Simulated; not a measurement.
## Run report: Ge, single-point calculation

- system: Ge (R-3m, 2 atoms in the cell)
- method: DFT, PBE, plane waves, PAW, no spin polarisation

The structure was built on a prototype by a generator; it need not be a known phase. Figures and captions count atoms from 1; the log counts them from 0 in places.

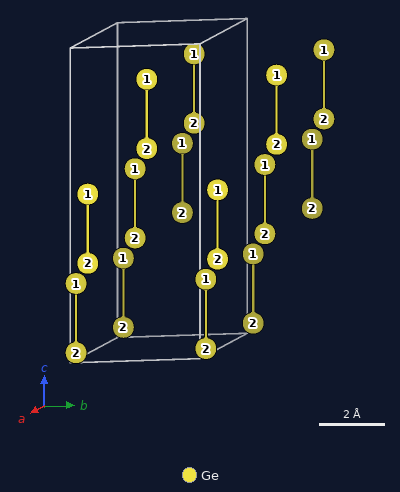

The structure as given in the input (ball-and-stick view of the cell 3 times as large as that of the calculation, set on its symmetry axes, repeated 2 × 2 × 1, seen slightly off an axis; atoms are numbered from 1 in the order of the input). An atom can appear more than once, as a periodic image. Near neighbours in the periodic cell (some may lie outside the picture): Ge has 1 Ge at 2.19 Å.

## The input
```yaml
crystal:
  lattice:
    - [0.0, 2.8744485395, 2.8744485395]
    - [2.8744485395, 0.0, 2.8744485395]
    - [2.8744485395, 2.8744485395, 0.0]
  atoms:
    - { symbol: Ge, position: [-0.17, -0.11, -0.11] }
    - { symbol: Ge, position: [0.17, 0.11, 0.11] }
kpoints:
  mp_grid: { grid: [9, 9, 9] }
scf:
  occupations: { method: fermi_dirac, width: 0.05 }
  convergence: { dr2_threshold: 1.0e-11 }
hamiltonian:
  xc: pbe
  pseudopotentials: { kind: paw }
output:
  forces: true
  stress: true
  eigenvalues: true
  populations: true
  write_density: true
  write_potential: true
  elf: true
  volumetric_format: npy
```

Machine: 1 thread of Arm Neoverse V1, 24 GiB of memory available, shared host.

Launched with:
```bash
dft run input.yaml --threads 1 --pin off --max-ram 2048MiB --backend cpu --events-out ev --progress --plain --runs-dir out
```

## The program's output
```
Engine: dft, aarch64-unknown-linux-gnu
Pseudopotentials: kind: paw
Pseudopotential: Ge, paw, valence charge 14, recommended cutoff 420 eV (normal), Ge.paw
Functional definition: PBE
  parameter kappa = 0.804
  parameter beta = 0.06672455060314922
  exchange = pbe_x(kappa = kappa, mu = beta*pi^2/3)
  correlation = pbe_c(beta = beta)
Crystal: 2 atoms, lattice volume = 47.500 Å³
Basis set: ecut = 420 eV, 941 PW (Γ), exchange–correlation on 60×60×60 points (8 copies of the dense FFT grid, shifted against one another)
Bands: 18, of which v1, the nominal top of the filled ones, is band 14 counted from 1 (13 counted from 0)
Symmetry: 12 space group operations
Space group: R-3m (ITA 166), of the structure as read, at distance tolerance 3.6e-5 Å
k-points: 85 of 729
Non-local potential: Ge, projectors of the file, l = 0: 2, l = 1: 2, l = 2: 3, l = 3: 1
PAW form: soft (Blöchl's): semilocal exchange-correlation on the pseudo side does not see the compensation charge
PAW one-centre angular grid: Ge, 590 points (default); XC on 64 Gauss nodes
Initial density: superposition of atomic densities (neutral atoms: chi_scale 0, normalization atom), corrected by the library's trained network
Initial wavefunctions: pseudopotential atomic-orbital guess
Functional: x = pbe(κ = 0.804, μ = 0.2195149727645171), c = pbe(β = 0.06672455060314922)
SCF iter   1: F=—  HF=-8589.375827 eV  |F-HF|=—  |Δ(HF+E_count)|=         —  Δρ=1.35e-3  dr2=8.07e-4  ethr=1.77e-3  ⟨swp⟩=6.0  Hψ=7384  notcnv=0
preconditioner: auto → Kerker (q_TF=auto, 2.498 Å⁻¹)  [metal: Δε(μ)=0.138 eV  Ē_g=23.316 eV  σ=0.050 eV  W_gap=0.47  n_scr=14 (ndim 8)  ℏωp=28.5 eV  f_vac=0.076  D(μ)=0.26/eV (n_scr^D=0)]
SCF iter   2: F=—  HF=-8589.375476 eV  |F-HF|=—  |Δ(HF+E_count)|=   3.51e-4  Δρ=1.06e-3  dr2=4.22e-4  ethr=2.88e-6  ⟨swp⟩=2.0  Hψ=3080  notcnv=0
SCF iter   3: F=—  HF=-8589.375497 eV  |F-HF|=—  |Δ(HF+E_count)|=   2.11e-5  Δρ=5.39e-4  dr2=1.72e-4  ethr=1.51e-6  ⟨swp⟩=2.4  Hψ=2610  notcnv=0
SCF iter   4: F=—  HF=-8589.375549 eV  |F-HF|=—  |Δ(HF+E_count)|=   5.15e-5  Δρ=2.30e-4  dr2=1.99e-5  ethr=6.14e-7  ⟨swp⟩=2.0  Hψ=1868  notcnv=0
SCF iter   5: F=—  HF=-8589.375554 eV  |F-HF|=—  |Δ(HF+E_count)|=   5.48e-6  Δρ=5.52e-5  dr2=2.65e-6  ethr=7.12e-8  ⟨swp⟩=2.0  Hψ=2705  notcnv=0
SCF iter   6: F=—  HF=-8589.375558 eV  |F-HF|=—  |Δ(HF+E_count)|=   3.54e-6  Δρ=2.65e-5  dr2=1.80e-7  ethr=9.45e-9  ⟨swp⟩=2.0  Hψ=1875  notcnv=0
SCF iter   7: F=—  HF=-8589.375558 eV  |F-HF|=—  |Δ(HF+E_count)|=   6.15e-8  Δρ=8.29e-6  dr2=1.77e-8  ethr=6.44e-10  ⟨swp⟩=2.0  Hψ=2723  notcnv=0
SCF iter   8: F=—  HF=-8589.375558 eV  |F-HF|=—  |Δ(HF+E_count)|=   8.74e-9  Δρ=2.31e-6  dr2=1.24e-9  ethr=6.32e-11  ⟨swp⟩=2.0  Hψ=2719  notcnv=0
SCF iter   9: F=—  HF=-8589.375558 eV  |F-HF|=—  |Δ(HF+E_count)|=   1.12e-9  Δρ=3.15e-7  dr2=2.76e-11  ethr=4.41e-12  ⟨swp⟩=2.0  Hψ=2721  notcnv=0
SCF iter  10: F=-8589.375558 eV  HF=-8589.375558 eV  |F-HF|=0.00e0  |Δ(HF+E_count)|=  2.18e-11  Δρ=1.92e-8  dr2=2.57e-13  ethr=1.00e-12  ⟨swp⟩=5.0  Hψ=6261  notcnv=0
SCF 1 converged in 10 iterations: F = -8589.375558 eV  dr2 = 2.57e-13
  greatest PAW one-centre occupation: 0.998 electrons in one spin orbital (limit 2), on the Ge atom at site 1 (counted from 0), in its partial waves of l = 2
```

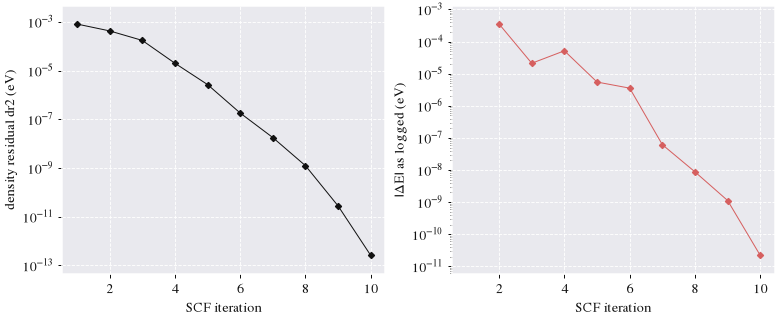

Convergence of the self-consistent field: density residual dr2 and size of the energy change against the SCF iteration. The residual falls at every step.

```
SCF converged after 10 iterations
Free energy (F): -8589.375558 eV
Harris-Foulkes:  -8589.375558 eV  (|F-HF|=0.00e0)
Internal energy: -8589.373382 eV  (E = F + TS)
E sigma→0 (E₀):  -8589.374470 eV
Entropy (-TS):   -0.002176 eV (-1.088 meV/atom)
Fermi energy:    8.089948 eV
--- Per-component energies (eV) ---
  E_band       = -316.569254
  E_kinetic    = 222.458652
  E_local      = -5036.156490  (includes V_loc(G=0)·N_el)
  E_nonlocal   = 836.217780
  E_hartree    = 2206.802501
  E_xc         = -150.970849
  E_vxc        = -128.923548  (∫ρ·V_xc dr)
  E_paw        = -4038.582426  (= ΣΔE_a)
  E_vpaw       = -623.771274  (= ΣTr[D̂ρ^β])
  E_aug_tail   = 0.000619  (compensation charges beyond the density's cutoff)
  E_ewald      = -2629.143170
  E_smearing   = -0.002176  (= −TS)
  E_closure    = -0.000000  (closes the sum)
  Σ components = -8589.375558   (vs F -8589.375558, Δ=0.00e0)
--- Forces (eV/Å), atoms counted from 1 ---
  atom   1  Ge    -2.57053456     2.57053456     2.57053456
  atom   2  Ge     2.57053456    -2.57053456    -2.57053456
  max |Σ_I F_I| component: 4.44e-16 eV/Å
--- Stress (GPa, compression-positive) ---
        4.113518      -7.160800      -7.160800
       -7.160800       4.113518       7.160800
       -7.160800       7.160800       4.113518
  P = ⅓ Tr σ = 4.1135 GPa (41.135 kbar)
--- Band table (eV; the first three rows and the last of 85) ---
  k-point 0: bands = ["-17.0861", "-16.9028", "-16.9028", "-16.8552", "-16.8552", "-16.7141", "-16.7141", "-16.6621", "-16.6621", "-16.5932", "-4.6017", "6.5349", "7.5263", "8.7740", "8.7740", "9.7121", "9.7121", "11.7536"]
  k-point 1: bands = ["-17.0883", "-16.9056", "-16.9017", "-16.8549", "-16.8484", "-16.7179", "-16.7134", "-16.6635", "-16.6634", "-16.5888", "-4.4678", "5.7333", "6.8822", "8.4340", "8.6172", "10.0401", "10.8156", "12.0931"]
  k-point 2: bands = ["-17.0931", "-16.9116", "-16.8981", "-16.8555", "-16.8331", "-16.7275", "-16.7105", "-16.6675", "-16.6645", "-16.5801", "-4.0820", "3.9469", "6.4224", "7.9634", "8.2097", "10.3735", "12.2290", "13.0950"]
  k-point 84: bands = ["-17.1241", "-16.9591", "-16.9555", "-16.8066", "-16.8020", "-16.7469", "-16.7430", "-16.6221", "-16.6142", "-16.5479", "-1.7544", "-0.9426", "5.7520", "6.5289", "9.6160", "11.8503", "12.4046", "15.8316"]
--- Löwdin populations: 2 sites ---
  site symbol       q [e]
     0     Ge     13.9776
     1     Ge     13.9776
  spilling = 0.001603 (of n_electrons = 28.000000)
```

## File populations.tsv
```
# site	symbol	l	j	q
# orbitals = lowdin
# n_electrons = 28.000000
# spilling = 0.001603
0	Ge	0_4S	-	1.355022
0	Ge	1_4P	-	2.626455
0	Ge	2_3D	-	9.996078
1	Ge	0_4S	-	1.355022
1	Ge	1_4P	-	2.626455
1	Ge	2_3D	-	9.996078
```

## File rho_z.tsv
```
# z_ang	rho[e/angstrom^3]
# format = dft-planar-average/11
# lattice	0.000000000	2.874448539	2.874448539
# lattice	2.874448539	0.000000000	2.874448539
# lattice	2.874448539	2.874448539	0.000000000
# sites	2
# site	32	-0.632378679	-0.804845591	-0.804845591
# site	32	0.632378679	0.804845591	0.804845591
0.000000	9.387096e-1
0.135503	1.047814e0
0.271006	1.289174e0
0.406508	1.448902e0
0.542011	1.352860e0
0.677514	1.036628e0
0.813017	6.831997e-1
0.948520	4.253284e-1
1.084022	2.768697e-1
1.219525	1.975413e-1
1.355028	1.525247e-1
1.490531	1.249162e-1
1.626034	1.074220e-1
1.761536	9.612624e-2
1.897039	8.964814e-2
2.032542	8.759248e-2
2.168045	8.964814e-2
2.303548	9.612624e-2
2.439050	1.074220e-1
2.574553	1.249162e-1
2.710056	1.525247e-1
2.845559	1.975413e-1
2.981062	2.768697e-1
3.116564	4.253284e-1
3.252067	6.831997e-1
3.387570	1.036628e0
3.523073	1.352860e0
3.658576	1.448902e0
3.794079	1.289174e0
3.929581	1.047814e0
```

## File v_z.tsv
```
# z_ang	v_es[eV]	v_tot[eV]
# format = dft-planar-average/11
# xc	pbe
# density_cutoff_ev	1680
# datasets	Ge=:simpson_from_first_knot:soft
# lattice	0.000000000	2.874448539	2.874448539
# lattice	2.874448539	0.000000000	2.874448539
# lattice	2.874448539	2.874448539	0.000000000
# sites	2
# site	32	-0.632378679	-0.804845591	-0.804845591
# site	32	0.632378679	0.804845591	0.804845591
0.000000	-2.112493e0	-1.390814e1
0.135503	-1.967675e0	-1.369141e1
0.271006	-1.516489e0	-1.304929e1
0.406508	-7.441561e-1	-1.201262e1
0.542011	2.880535e-1	-1.065011e1
0.677514	1.435820e0	-9.084100e0
0.813017	2.585088e0	-7.434884e0
0.948520	3.743474e0	-5.713514e0
1.084022	4.939235e0	-3.914829e0
1.219525	6.167779e0	-2.105508e0
1.355028	7.391404e0	-3.770864e-1
1.490531	8.494602e0	1.149256e0
1.626034	9.332112e0	2.320405e0
1.761536	9.865230e0	3.083496e0
1.897039	1.016224e1	3.515895e0
2.032542	1.025981e1	3.660046e0
2.168045	1.016224e1	3.515895e0
2.303548	9.865230e0	3.083496e0
2.439050	9.332112e0	2.320405e0
2.574553	8.494602e0	1.149256e0
2.710056	7.391404e0	-3.770864e-1
2.845559	6.167779e0	-2.105508e0
2.981062	4.939235e0	-3.914829e0
3.116564	3.743474e0	-5.713514e0
3.252067	2.585088e0	-7.434884e0
3.387570	1.435820e0	-9.084100e0
3.523073	2.880535e-1	-1.065011e1
3.658576	-7.441561e-1	-1.201262e1
3.794079	-1.516489e0	-1.304929e1
3.929581	-1.967675e0	-1.369141e1
```

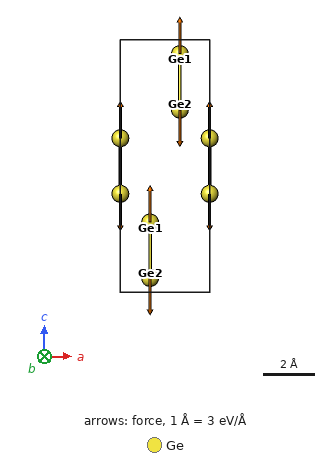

Forces on the atoms as orange arrows (ball-and-stick view of the cell 3 times as large as that of the calculation, set on its symmetry axes, along the b axis; atoms are numbered from 1 in the order of the input). The largest act on Ge1, Ge2 (4.45 eV/Å). The geometry is not a stationary point of this energy.

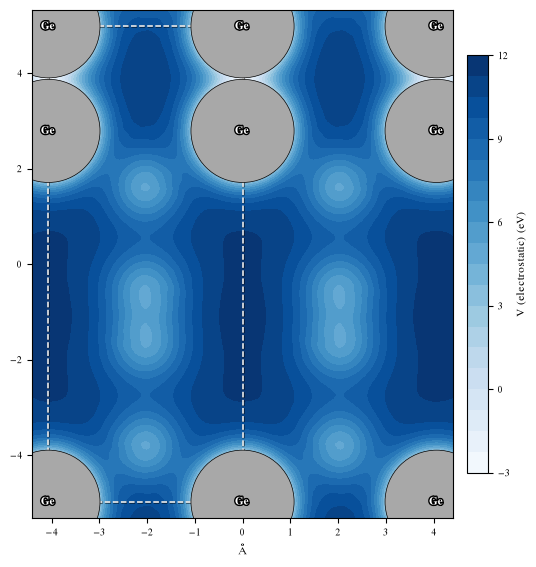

Electrostatic potential energy of an electron on the (010) plane of the conventional cell. Grey discs, where drawn, cover atomic cores. The section cuts through Ge sites. Outside the cores the potential energy rises away from the atoms and is highest about 2.4 Å from the nearest atoms; outside the discs it spans about 14 eV, and its zero is arbitrary. In a PAW calculation such maps are meaningful between the atoms, not at the nuclei.

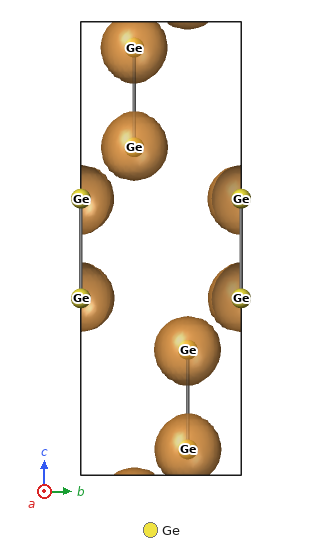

Isosurface of the valence charge density (pseudo) at 1 e/Å³ (orange), seen along the a axis. Sticks mark near contacts. The outline is the cell set on symmetry axes. At this value the density breaks into separate islands; it holds about 70 % of the electrons treated as valence (semicore included). It is pinched off along the Ge–Ge (2.19 Å) contacts. On the grid the lowest density along these lines, outside the cores, is 0.72 e/Å³ (Ge–Ge, 2.19 Å).

## Summary

```json
{"quantity": "outcome", "value": "converged"}
{"quantity": "space group (tolerance 0.01 Å)", "value": "R-3m (166)"}
{"quantity": "electrons treated", "value": "28"}
{"quantity": "free energy", "value": "−8589.3756 eV"}
{"quantity": "Fermi energy", "value": "8.090 eV"}
{"quantity": "pressure", "value": "4.11 GPa"}
{"quantity": "largest force (length of the vector)", "value": "4.452 eV/Å"}
{"quantity": "wall time", "value": "6.5 s"}
{"quantity": "peak memory", "value": "0.35 GiB"}
```

## Remarks

Settings noted for this run: scf.convergence.dr2_threshold = 1e-11.
